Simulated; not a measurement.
Band-structure calculation, with input and output: GdCu2Si2

GdCu2Si2 (I4/mmm, 5 atoms in the cell), computed with DFT PBE+U, scalar-relativistic, plane waves, PAW, Ueff = 6 eV on Gd f, spin-polarised.

Figures and captions count atoms from 1; the log counts them from 0 in places.

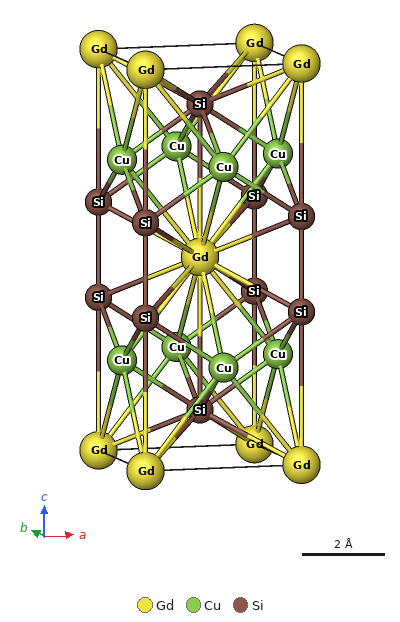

*The structure (ball-and-stick view of the cell 2 times as large as that of the calculation, set on its symmetry axes, seen slightly off an axis).*

## Results in brief

- outcome: converged
- space group (tolerance 0.01 Å): I4/mmm (139)
- electrons treated: 64
- free energy: −23857.0170 eV
- Fermi energy: 13.859 eV
- gap on the k-point mesh: none (metallic)
- net moment of the cell: 7.18 μB
- integrated absolute moment: 7.28 μB
- pressure: 0.00 GPa
- largest force (length of the vector): 0.002 eV/Å
- hardware: 4 threads of Intel Xeon (Sapphire Rapids), 32 GiB of memory available, shared host
- wall time: 32 s (CPU time 2 min)
- peak memory: 1.4 GiB

## Notes

The program warns: the state was not tested for a lower one. DFT+U on an f shell has many self-consistent states, and spin–orbit coupling is left out here.

## Input file
```yaml
crystal:
  lattice:
    - [-2.006756295, 2.006756295, 4.9874083922]
    - [2.006756295, -2.006756295, 4.9874083922]
    - [2.006756295, 2.006756295, -4.9874083922]
  atoms:
    - { symbol: Gd, position: [0.0, 0.0, 0.0], spin: 7.79 }
    - { symbol: Cu, position: [0.75, 0.25, 0.5] }
    - { symbol: Cu, position: [0.25, 0.75, 0.5] }
    - { symbol: Si, position: [0.3811465613, 0.3811465613, 0.0] }
    - { symbol: Si, position: [0.6188534387, 0.6188534387, 0.0] }
basis:
  ecutwfc: 420
  ecutrho_ratio: 4
kpoints:
  mp_grid: { grid: [8, 8, 8] }
  band_path:
    path:
      - [[0.0, 0.0, 0.0], [0.0, 0.0, 0.5], [0.25, 0.25, 0.25], [0.0, 0.5, 0.0], [0.0, 0.0, 0.0], [0.5, 0.5, -0.5], [0.29047431, 0.70952569, -0.29047431]]
      - [[-0.29047431, 0.29047431, 0.29047431], [0.0, 0.0, 0.0]]
      - [[0.0, 0.0, 0.5], [-0.08094861, 0.08094861, 0.5]]
      - [[0.5, 0.5, -0.08094861], [0.5, 0.5, -0.5]]
    npoints: 14
hamiltonian:
  xc: pbe
  hubbard: { sites: [{ species: Gd, l: f, u_eff: 6.0 }] }
scf:
  occupations: { method: gaussian, width: 0.05 }
  lower_state_search: "off"
  n_extra_bands: 27
output:
  forces: true
  stress: true
  eigenvalues: true
  populations: true
  hubbard: { sites: [{ species: Gd, l: f }] }
  dos: { projected: true, de: 0.02, nscf_kmesh: { grid: [12, 12, 12] } }
  bader: true
  write_density: true
  write_potential: true
  elf: true
  volumetric_format: npy
magnetization:
  spin_polarized: true
checkpoint:
  read: start.run
  write: ck
  compress: false
  write_wavefunctions: false
  write_every: 100000
```

Command:
```bash
dft run input.yaml --threads 4 --pin off --max-ram 8192MiB --backend cpu --events-out ev --progress --plain --runs-dir out
```

## Log
```
Warning: checkpoint.read: spin seed differs: saved 8e77d322dd83…, current 411cb38f381b…; the loaded state replaces the seed-built initial guess (but the starting_ns of a DFT+U solve that opens without the state's occupation matrices), so the run may converge into the producing seed's basin, or, where the symmetry group that follows from this deck's starting moments and starting_ns does not hold the saved magnetisation, lose that magnetisation at its first build. Where atoms have moved since the state was saved, this difference can also decide whether moments are moved with them. A self-consistent run of this deck without the state starts from its starting moments and, under a DFT+U term, its starting_ns
Warning: checkpoint.read: basis.fft_grid_basis: the saved state records [[1, 0, 1], [0, 1, 1], [0, 0, 1]]; without it this run's FFT boxes would lie on [[1, 0, 0], [0, 1, 0], [0, 0, 1]]; this run lays them on the saved basis, on which the saved density and orbitals are stored
Gd: projections on atomic orbitals take those of the free atom [Kr 4d10] 4f7 5s2 5p6 5d1 6s2, of charge +0.00 (hamiltonian.pseudopotentials.projection_atoms); the dataset's partial waves leave at most 2.5e-4 of an orbital's norm unspanned inside its sphere
Cu: projections on atomic orbitals take those of the free atom [Ne] 3s2 3p6 3d10 4s1, of charge +0.00 (hamiltonian.pseudopotentials.projection_atoms); the dataset's partial waves leave at most 2.0e-6 of an orbital's norm unspanned inside its sphere
Si: projections on atomic orbitals take those of the free atom [Ne] 3s2 3p2, of charge +0.00 (hamiltonian.pseudopotentials.projection_atoms); the dataset's partial waves leave at most 6.1e-8 of an orbital's norm unspanned inside its sphere
scf.n_extra_bands = 27 over 32 filled bands (N_el = 64.0): the run solves 59 bands
Engine: dft, x86_64-unknown-linux-gnu
Pseudopotentials: kind: paw
Pseudopotential: Gd, paw, valence charge 18, recommended cutoff 420 eV (normal), Gd.paw
Pseudopotential: Cu, paw, valence charge 19, recommended cutoff 420 eV (normal), Cu.paw
Pseudopotential: Si, paw, valence charge 4, recommended cutoff 420 eV (normal), Si.paw
Functional definition: PBE
  parameter kappa = 0.804
  parameter beta = 0.06672455060314922
  exchange = pbe_x(kappa = kappa, mu = beta*pi^2/3)
  correlation = pbe_c(beta = beta)
Crystal: 5 atoms, lattice volume = 80.339 Å³
Basis set: ecut = 420 eV, 1589 PW (Γ), FFT grids on a1+a3, a2+a3, a3, exchange–correlation on 54×54×80 points (8 copies of the dense FFT grid, shifted against one another)
Bands: 59, of which v1, the nominal top of the filled ones, is band 32 counted from 1 (31 counted from 0)
Symmetry: 16 space group operations
Space group: I4/mmm (ITA 139), of the structure as read, at distance tolerance 4.3e-5 Å
Magnetic group: BNS 139.531 (UNI 1191), of the structure as read, at distance tolerance 4.3e-5 Å
k-points: 59 of 512
Non-local potential: Gd, projectors of the file, l = 0: 3, l = 1: 2, l = 2: 2, l = 3: 3
Non-local potential: Cu, projectors of the file, l = 0: 3, l = 1: 2, l = 2: 3, l = 3: 1
Non-local potential: Si, projectors of the file, l = 0: 2, l = 1: 2, l = 2: 2
PAW form: soft (Blöchl's): semilocal exchange-correlation on the pseudo side does not see the compensation charge
PAW one-centre angular grid: Gd, 590 points (default); XC on 64 Gauss nodes
PAW one-centre angular grid: Cu, 590 points (default); XC on 64 Gauss nodes
PAW one-centre angular grid: Si, 110 points (default); XC on 64 Gauss nodes
Initial density: read from a saved state, or passed on in memory by an earlier SCF of this step, an earlier step, the calling program or the single point that the run made first
Stability of the state it starts from, as read at its close in the collinear treatment: not read, because at the end of the SCF the Hubbard occupations were still held fixed (held_rows); its run was given moments
Starting moments: Σ|m| = 7.79 μB on 1 of 5 sites; this step starts from the density that it was given
Initial wavefunctions: pseudopotential atomic-orbital guess
Functional: x = pbe(κ = 0.804, μ = 0.2195149727645171), c = pbe(β = 0.06672455060314922)
iter 1 solved again at ethr=3.75e-7 eV; its pass at ethr=3.10e-3 eV (dr2=2.40e-4 eV) is discarded
SCF iter   1: F=—  HF=-23857.017027 eV  |F-HF|=—  |Δ(HF+E_count)|=         —  Δρ=2.52e-7 (↑2.41e-7 ↓2.52e-7)  dr2=7.09e-11  dr2_m=8.46e-12  M=7.175 μB ∫|m|=7.274 μB  β_m=0.30  ethr=3.75e-7  ⟨swp⟩=4.5  Hψ=49183  notcnv=0  defer=2
eigensolver tolerance schedule: the retry pair's looser diagonalisation over-reported the residual by 3381336.36 of it (diagonalisation noise at an unbounded share of the residual, at the tolerance the schedule requests for it); recorded, not acted on — ethr = c·dr2/N_el stays at c = 1.0e-1
preconditioner: auto → Kerker (q_TF=auto, 2.627 Å⁻¹)  [metal: Δε(μ)=0.036 eV  Ē_g=15.405 eV  σ=0.050 eV  W_gap=0.38  n_scr=32 (ndim 8)  ℏωp=28.1 eV  f_vac=0.000  D(μ)=1.26/eV (n_scr^D=2)]
spin=Collinear: Kerker preconditioning applied to the charge; magnetization (m = ρ↑ − ρ↓) channel mixes plain (no charge-response kernel on spin).
SCF iter   2: F=—  HF=-23857.017024 eV  |F-HF|=—  |Δ(HF+E_count)|=   3.74e-6  Δρ=2.41e-7 (↑2.22e-7 ↓2.41e-7)  dr2=9.91e-11  dr2_m=6.54e-13  M=7.175 μB ∫|m|=7.274 μB  β_m=0.30  ethr=1.00e-12  ⟨swp⟩=12.5  Hψ=41717  notcnv=0
SCF iter   3: F=-23857.017024 eV  HF=-23857.017024 eV  |F-HF|=1.09e-11  |Δ(HF+E_count)|=  1.82e-11  Δρ=9.99e-8 (↑8.84e-8 ↓9.99e-8)  dr2=1.40e-11  dr2_m=4.93e-13  M=7.175 μB ∫|m|=7.274 μB  ethr=1.00e-12  ⟨swp⟩=4.0  Hψ=24116  notcnv=0
SCF 1 converged in 3 iterations: F = -23857.017024 eV  dr2 = 1.40e-11
  greatest PAW one-centre occupation: 1.000 electrons in one spin orbital (limit 2), on the Cu atom at site 2 (counted from 0), in its partial waves of l = 0
NSCF: frozen V_eff on 130 k-points
NSCF: frozen V_eff on 163 k-points
SCF converged after 3 iterations
Magnetization: 7.1751 μB (35.5876 up, 28.4124 down)
Absolute magnetization: 7.2818 μB (∫|ρ↑−ρ↓|, with the PAW one-centre terms)
Spin contamination: 0.0172 ħ² per cell (⟨S²⟩ above its minimum at these occupations)
Per-site moments (μB) at R_I (Å): [(7.083568267233905, 1.268707425386197), (4.051458231142839e-5, 0.9881386533659999), (4.05145823112483e-5, 0.9881386533659999), (-0.014697039550456276, 0.9780715520634436), (-0.014697039550455718, 0.9780715520634436)]
Free energy (F): -23857.017024 eV
Harris-Foulkes:  -23857.017024 eV  (|F-HF|=1.09e-11)
Internal energy: -23857.015454 eV  (E = F + TS)
E sigma→0 (E₀):  -23857.016239 eV
Entropy (-TS):   -0.001570 eV (-0.314 meV/atom)
Fermi energy:    13.858757 eV
--- Per-component energies (eV) ---
  E_band       = -820.725761
  E_kinetic    = 1088.645259
  E_local      = -12554.005313  (includes V_loc(G=0)·N_el)
  E_nonlocal   = 1107.557596
  E_hartree    = 5570.189043
  E_xc         = -527.758227
  E_vxc        = -584.279419  (∫ρ·V_xc dr)
  E_hubbard    = 0.079093  (on-site DFT+U / exact-exchange correction)
  E_vhub       = -20.893982  (the Hubbard potential's part of the band-sum identity)
  E_paw        = -10792.128684  (= ΣΔE_a)
  E_vpaw       = -998.129109  (= ΣTr[D̂ρ^β])
  E_aug_tail   = 0.000626  (compensation charges beyond the density's cutoff)
  E_ewald      = -7749.594848
  E_smearing   = -0.001570  (= −TS)
  E_closure    = 0.000000  (closes the sum)
  Σ components = -23857.017024   (vs F -23857.017024, Δ=0.00e0)
--- Forces (eV/Å), atoms counted from 1 ---
  atom   1  Gd     0.00000000     0.00000000     0.00000000
  atom   2  Cu     0.00000000    -0.00000000     0.00000000
  atom   3  Cu     0.00000000    -0.00000000     0.00000000
  atom   4  Si     0.00000000     0.00000000     0.00169707
  atom   5  Si     0.00000000    -0.00000000    -0.00169707
  max |Σ_I F_I| component: 6.25e-17 eV/Å
--- Stress (GPa, compression-positive) ---
       -0.004762       0.000000      -0.000000
        0.000000      -0.004762       0.000000
       -0.000000       0.000000       0.009623
  P = ⅓ Tr σ = 0.0000 GPa (0.000 kbar)
--- Band table (eV; the first three rows and the last of 118) ---
  k-point 0 ↑: bands = ["-99.5298", "-99.5280", "-56.9064", "-56.9038", "-56.8885", "-56.8885", "-56.8740", "-56.8740", "-31.3557", "-8.7789", "-8.6845", "-8.6845", "2.6915", "5.7921", "5.8861", "5.9000", "5.9000", "5.9196", "5.9196", "5.9204", "7.0443", "7.6557", "9.4991", "9.4991", "9.6007", "10.2719", "10.3678", "10.3678", "10.5107", "10.7025", "10.7745", "11.1863", "11.9184", "11.9184", "12.7254", "14.6402", "14.6402", "16.1273", "16.2308", "17.4441", "17.6565", "17.8546", "18.8277", "18.8277", "22.6133", "22.6133", "22.7862", "22.7872", "23.6931", "23.6931", "24.1927", "24.8891", "25.3739", "25.3739", "26.1963", "27.1087", "29.1715", "29.9455", "31.1004"]
  k-point 1 ↑: bands = ["-99.5297", "-99.5282", "-56.9062", "-56.9040", "-56.8887", "-56.8862", "-56.8764", "-56.8739", "-31.3541", "-8.7737", "-8.7099", "-8.7041", "2.9780", "5.8083", "5.8918", "5.8933", "5.9033", "5.9150", "5.9161", "5.9182", "6.9667", "7.8924", "9.2510", "9.5641", "9.7039", "10.0011", "10.1595", "10.4587", "10.6931", "10.6980", "10.7016", "10.7421", "11.8177", "12.0212", "12.3906", "13.2460", "15.4381", "16.7425", "16.7947", "17.3808", "17.6353", "18.8927", "19.3878", "19.5935", "20.3092", "21.8778", "21.9020", "22.7566", "23.6718", "23.7274", "23.8976", "26.0291", "26.2396", "26.4763", "26.8023", "29.3167", "29.8823", "30.1879", "30.7030"]
  k-point 2 ↑: bands = ["-99.5294", "-99.5285", "-56.9057", "-56.9044", "-56.8892", "-56.8819", "-56.8807", "-56.8734", "-31.3504", "-8.7634", "-8.7616", "-8.7513", "3.6848", "5.8216", "5.8866", "5.9032", "5.9058", "5.9071", "5.9166", "5.9185", "6.8881", "8.0952", "9.1063", "9.1937", "9.7551", "9.8601", "9.9167", "10.3501", "10.5154", "10.5370", "10.5523", "10.8509", "11.7397", "11.9479", "11.9598", "12.4432", "16.7165", "16.9446", "17.1150", "17.3365", "17.4953", "18.4614", "18.5764", "20.4098", "21.1450", "21.9370", "22.7265", "22.9428", "23.6829", "23.7606", "24.7530", "25.7156", "27.0825", "27.1449", "27.5887", "29.5662", "29.6972", "30.4711", "30.7883"]
  k-point 58 ↓: bands = ["-99.5271", "-99.5252", "-56.9014", "-56.8988", "-56.8872", "-56.8872", "-56.8727", "-56.8727", "-28.2426", "-6.5551", "-6.4106", "-6.4106", "4.0399", "4.3270", "8.7303", "9.4400", "9.4400", "9.6266", "9.9000", "10.1742", "10.2608", "10.2608", "10.7736", "11.1943", "12.1899", "12.1899", "13.2411", "13.3771", "15.8930", "15.8930", "16.0927", "16.2300", "16.7935", "16.8429", "16.8429", "16.8474", "17.1504", "17.3151", "17.3151", "17.6865", "18.2649", "18.8054", "18.8054", "19.0569", "19.2011", "19.2011", "19.5430", "21.7670", "24.1195", "27.3434", "28.1284", "28.1284", "28.5004", "28.8337", "28.8337", "29.0870", "29.5828", "32.1826", "32.1826"]
Occupation matrices written to [file]
--- Löwdin populations: 5 sites ---
  site symbol       q [e]    m [muB]
     0     Gd     17.9051     7.2378
     1     Cu     18.3245    -0.0042
     2     Cu     18.3245    -0.0042
     3     Si      4.5227    -0.0297
     4     Si      4.5227    -0.0297
  spilling = 0.006258 (of n_electrons = 64.000000)
--- Bader charges: 5 sites ---
  site symbol  charge [e]  shift [e]    m [muB]
     0     Gd      1.4887     0.0000     7.1386
     1     Cu     -0.2958     0.0070     0.0143
     2     Cu     -0.2958     0.0070     0.0143
     3     Si     -0.4485     0.0070     0.0040
     4     Si     -0.4486     0.0070     0.0040
  estimated error of the sums over rays = 5.8e-4 e
--- Occupation matrices: 1 shell (run DFT+U table (all-electron-ortho-atomic); ε = 3.02e-5) ---
  Gd0 f_4F: site group D4h (4/mmm)
  Gd0 f_4F up     Tr n = 6.9955  λ = 0.999 0.999 0.999 0.999 1.000 1.000 1.000  [xyz 1.00 B1u(1.00) | 2× x(x2-3y2) 0.46 Eu(1.00) | z3 1.00 A2u(1.00) | 3× z(x2-y2) 0.33 Eu(0.67)]
  Gd0 f_4F dn     Tr n = 0.0219  λ = 0.002 0.002 0.003 0.004 0.004 0.004 0.004  [2× x(x2-3y2) 0.25 Eu(1.00) | z3 1.00 A2u(1.00) | xyz 1.00 B1u(1.00) | 2× xz2 0.25 Eu(1.00) | z(x2-y2) 1.00 B2u(1.00)]
  Tr n, λ and their labels are of the run-group-symmetrised matrices; stabiliser: 16 of 32 elements of G0×{1,Θ} (closed), max defect 2.8e-15 at τ = 6.4e-6
```

## File bader_charges.tsv
```
# site	symbol	x_ang	y_ang	z_ang	partial_charge_e	electrons	volume_ang3	relative_density_drop	shared_charge_e	partial_wave_shift_e	spin_moment_mub
# quadrature_error_electrons = 5.8e-4
0	Gd	0.0000	0.0000	0.0000	1.48872	62.51128	17.32	-	1.48872	0.00000	7.13860
1	Cu	0.0000	2.0068	2.4937	-0.29581	29.29581	14.19	-	-0.29581	0.00699	0.01430
2	Cu	2.0068	0.0000	2.4937	-0.29580	29.29580	14.19	-	-0.29580	0.00699	0.01430
3	Si	0.0000	0.0000	3.8019	-0.44852	14.44852	17.32	-	-0.44852	0.00699	0.00397
4	Si	0.0000	0.0000	6.1729	-0.44860	14.44860	17.32	-	-0.44860	0.00699	0.00397
```

## File populations.tsv
```
# site	symbol	l	j	q_up	q_dn
# orbitals = lowdin
# n_electrons = 64.000000
# spilling = 0.006258
# projection_atom_Gd: [Kr 4d10] 4f7 5s2 5p6 5d1 6s2
# projection_atom_Cu: [Ne] 3s2 3p6 3d10 4s1
# projection_atom_Si: [Ne] 3s2 3p2
0	Gd	0_5S	-	0.984208	0.987108
0	Gd	0_6S	-	0.228283	0.210656
0	Gd	1_5P	-	2.993852	2.989781
0	Gd	2_5D	-	1.368394	1.119640
0	Gd	3_4F	-	6.996715	0.026427
1	Cu	0_3S	-	0.995242	0.995211
1	Cu	0_4S	-	0.320920	0.326507
1	Cu	1_3P	-	2.998532	2.998457
1	Cu	2_3D	-	4.845457	4.844221
2	Cu	0_3S	-	0.995242	0.995211
2	Cu	0_4S	-	0.320920	0.326507
2	Cu	1_3P	-	2.998532	2.998457
2	Cu	2_3D	-	4.845457	4.844221
3	Si	0_3S	-	0.644704	0.654068
3	Si	1_3P	-	1.601764	1.622116
4	Si	0_3S	-	0.644704	0.654068
4	Si	1_3P	-	1.601764	1.622116
```

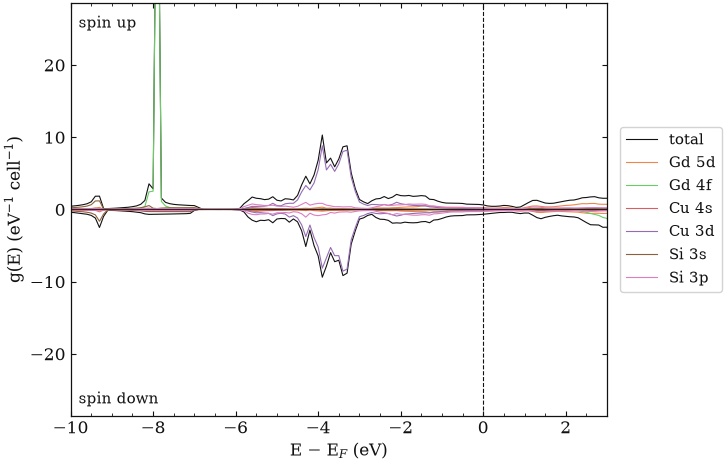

*Density of states (projected on Löwdin-orthogonalised atomic shells), with energies from the Fermi level.*

There are states at the Fermi level: a metal at this level of theory.

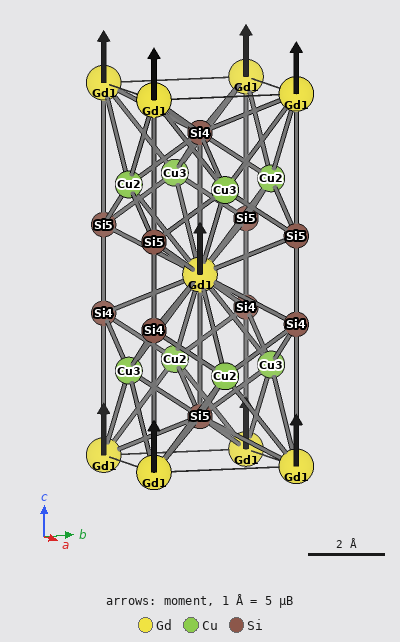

*Magnetic moments of the sites as black arrows (ball-and-stick view of the cell 2 times as large as that of the calculation, set on its symmetry axes, seen slightly off an axis; atoms are numbered from 1 in the order of the input); small moments hardly show. The run is collinear, so the axis drawn is arbitrary.*

Site moments: Gd1 (7.08 μB). They are counted near the atoms and needn't add up to the moment of the cell.

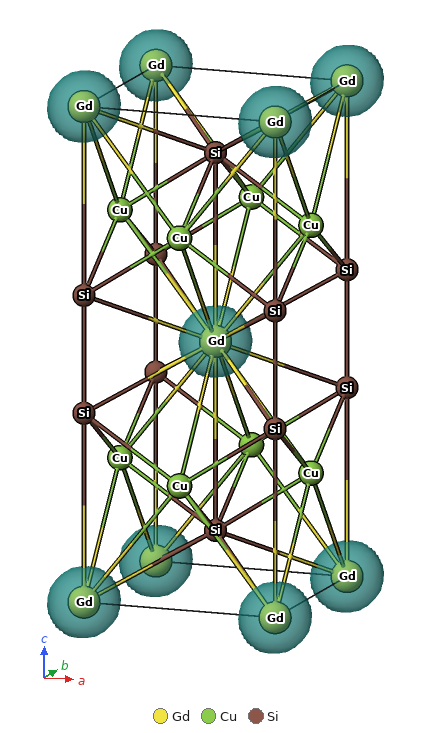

*Isosurface of the magnetisation density (up minus down) at +1 e/Å³ (teal), seen slightly off an axis. Sticks mark near contacts. The outline is the cell set on symmetry axes.*

The cell of the calculation (5 atoms) carries 7.2 μB net. The fields are those of the smooth PAW valence density.

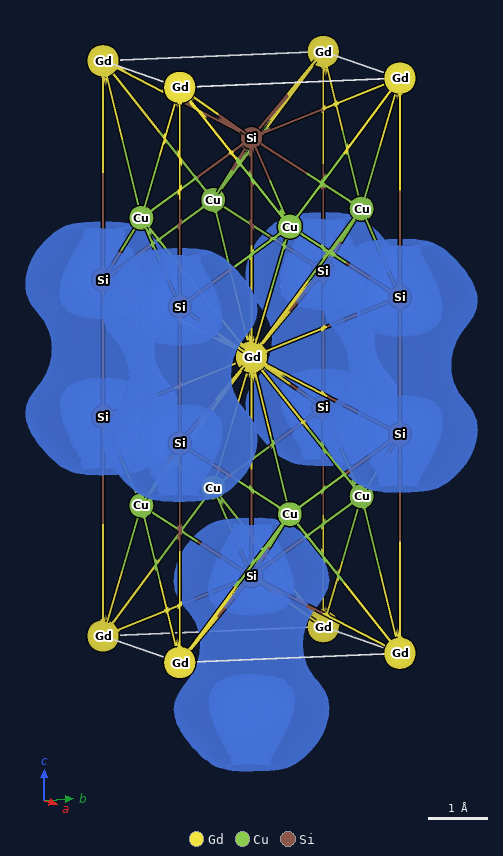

*Isosurface of the electron localisation function at 0.6 (blue), seen slightly off an axis. Core shells and regions of very low density are left out. Sticks mark near contacts. The outline is the cell set on symmetry axes.*

The ELF exceeds this value in two regions between bonded Si–Si atoms (shared pairs), counted in one cell of 10 atoms.  Values along the shortest contacts: Si–Si (2.37 Å): the ELF peaks at about 0.85 between the atoms (a shared electron pair). Cu–Si (2.40 Å): the ELF is about 0.50 at the midpoint.

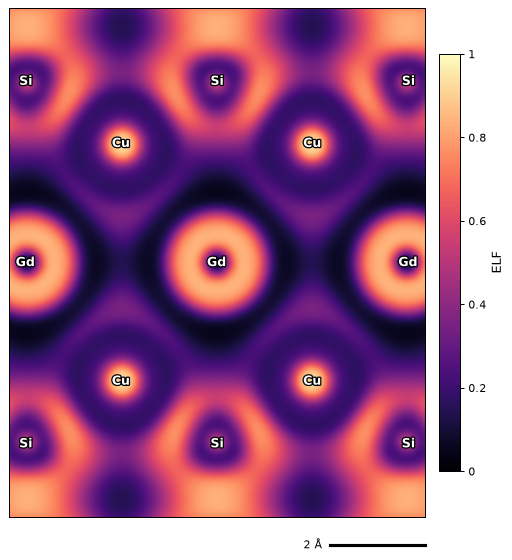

*Electron localisation function on the (100) plane of the conventional cell.*

Atoms in the plane: Gd, Cu and Si. Cu–Si (2.40 Å): the ELF is about 0.50 at the midpoint. Gd–Cu (3.20 Å): the ELF is about 0.15 at the midpoint (no shared electron pair). The strong features right at Gd and Cu lie inside the PAW spheres (semicore, d or f shells) and say nothing about bonding.
